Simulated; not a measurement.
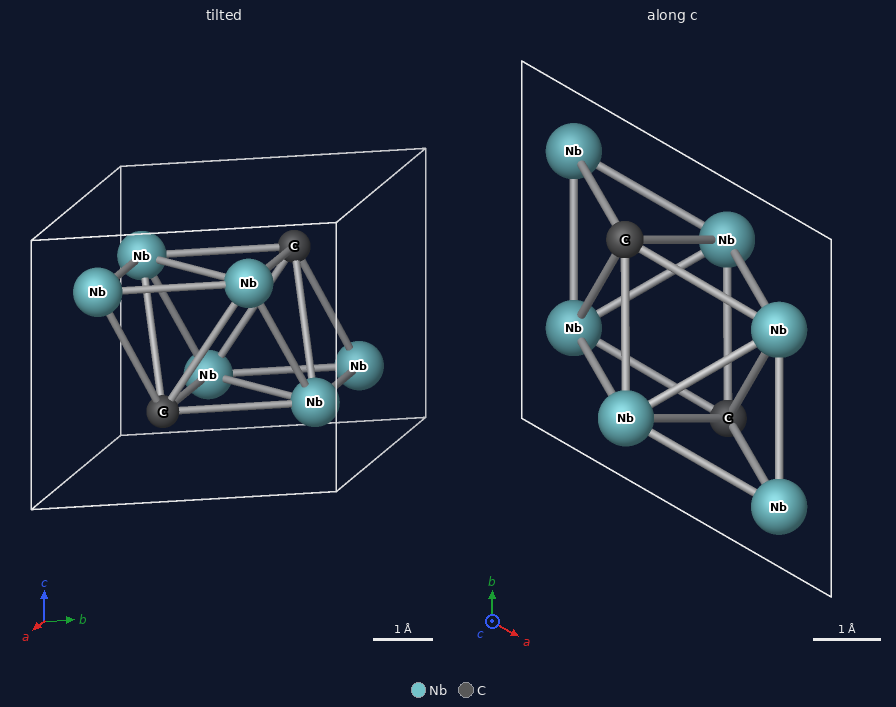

This ball-and-stick model is shown slightly off an axis and along the c axis. The conventional unit cell is drawn as a box. Cell: a = 5.36 Å, b = 5.36 Å, c = 4.74 Å, α = 90.00°, β = 90.00°, γ = 120.00°.

The structure was taken from a structure type filled with these elements by a generator (whether the compound takes this form wasn't checked). Earlier steps of the study may have refined or changed the cell and positions. A calculation with the program used it as input.

Question: Notes on the structure:

Answer: Chemical formula Nb$_{3}$C. It is primitive hexagonal, space group P6_3/mmc (No. 194). Cell content 6 Nb, 2 C; Z = 2. Nb is coordinated by eight Nb and four C in a distorted anticuboctahedral arrangement (about 2.7 to 2.8 Å to Nb, 2.7 to 2.8 Å to C). About every C there are twelve Nb in an anticuboctahedral arrangement at about 2.7 to 2.8 Å. The bonds build a three-dimensional framework.

Computational set-up: unnamed code, DFT PBE, scalar-relativistic, plane waves, PAW, plane-wave cutoff 420 eV, a 12×12×8 k-point grid, Gaussian smearing of 0.1 eV, no spin polarisation.

Question: Classify it as metallic or gapped, with the value.

Answer: No gap: in this calculation bands cross the Fermi level.

Question: What are the atomic charges by Bader's partition?

Answer: Nb +0.49 e; C -1.46 e.

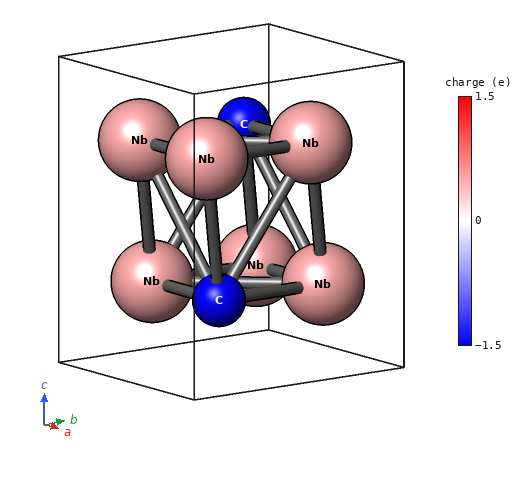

The atoms coloured by those charges. The run's cell of 8 atoms is drawn.

Question: Is the structure in equilibrium?

Answer: Yes. All forces vanish to within 0.01 eV/Å. The pressure is 0.0 GPa, close to zero.

A run of the PBE single point behind this (8 atoms in its input) took 3 min on one thread of Arm Neoverse V1, with a peak memory of 0.95 GiB. Command: `dft run input.yaml --threads 1 --pin off --max-ram 2560MiB --backend cpu --events-out ev --progress --plain --runs-dir out`. The host was shared with other jobs. The program was a development build.
